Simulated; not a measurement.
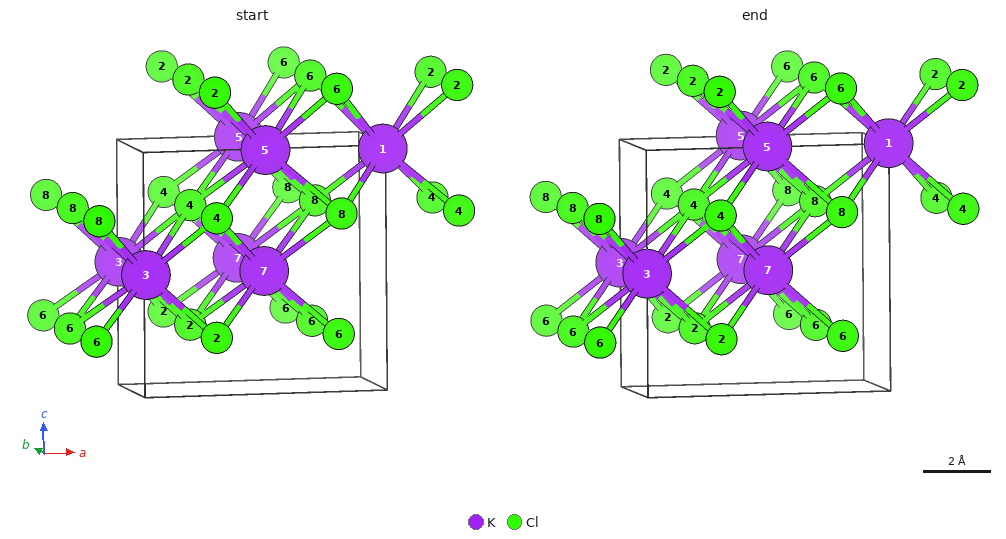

The structure of solid KCl (built on the CsCl type) before (left) and after (right) a relaxation, at one scale.

A ball-and-stick model of the cell of the calculation, seen slightly off an axis.

Case: shaken.

The calculation used an electronic-structure code, DFT, PBEsol, plane waves, PAW.

Input file:
```yaml
crystal:
  lattice:
    - [7.4798334443, 0.040599934, 0.0282272192]
    - [0.020299967, 3.786168657, 0.0660392792]
    - [0.0282272192, 0.1320785585, 7.3997438009]
  atoms:
    - { symbol: K, position: [-0.0094038815, 0.0137272869, -0.0152909322] }
    - { symbol: Cl, position: [0.2450471751, 0.5155591239, 0.2626447017] }
    - { symbol: K, position: [0.0072871512, -0.0023089502, 0.5004124947] }
    - { symbol: Cl, position: [0.2479445958, 0.5055966272, 0.7506707649] }
    - { symbol: K, position: [0.5054701477, 0.0064065033, -0.0058362094] }
    - { symbol: Cl, position: [0.7480233548, 0.5119172243, 0.2628758385] }
    - { symbol: K, position: [0.4951650809, -0.0036529924, 0.5016481642] }
    - { symbol: Cl, position: [0.7602185738, 0.483779026, 0.7552662345] }
kpoints:
  mp_grid: { grid: [2, 6, 2] }
hamiltonian:
  xc: pbesol
scf:
  occupations: { method: fermi_dirac, width: 0.05 }
relax:
  f_tol: 0.01
  cell: {}
  max_steps: 120
```

Launched with:
```bash
dft run input.yaml --threads 2 --pin off --max-ram 2211MiB --backend cpu --events-out ev --progress --plain --runs-dir out
```

### Summarise the run.

The energy falls by 86.9 meV per cell of the calculation in 2 accepted moves (3 points after the start). Largest force component: 0.34 eV/Å at the start, 0.0032 eV/Å at the end. The pressure goes from 0.20 to −0.01 GPa. The SCF was repeated once at an unchanged geometry on a basis and grid sized afresh for the cell, which shifted the energy by less than 0.05 meV per cell of the calculation at most. The largest move relative to the cell is that of K1, 0.15 Å along [1 −1 2]. Largest moves by element: K 0.15 Å, Cl 0.11 Å. The drawn cell changes as follows: a 7.480 → 7.482 Å (0.0 %), b 3.787 → 3.739 Å (−1.3 %), c 7.401 → 7.480 Å (+1.1 %), α 88.0° → 89.9°, β 89.6° → 90.0°, γ 89.4° → 90.0°; the volume changes by −0.1 %. Among the contacts that change: K1–Cl8 2.964 → 3.230 Å, K1–Cl2 3.447 → 3.245 Å, Cl2–K5 3.404 → 3.242 Å, K1–K3 3.588 → 3.739 Å. Within 0.06 Å the space group is P1 at the start and Pm-3m at the end; at a tighter tolerance it can be lower. The run took 15 s on 2 threads of Arm Neoverse V2, on a shared host, peak memory 0.43 GiB.
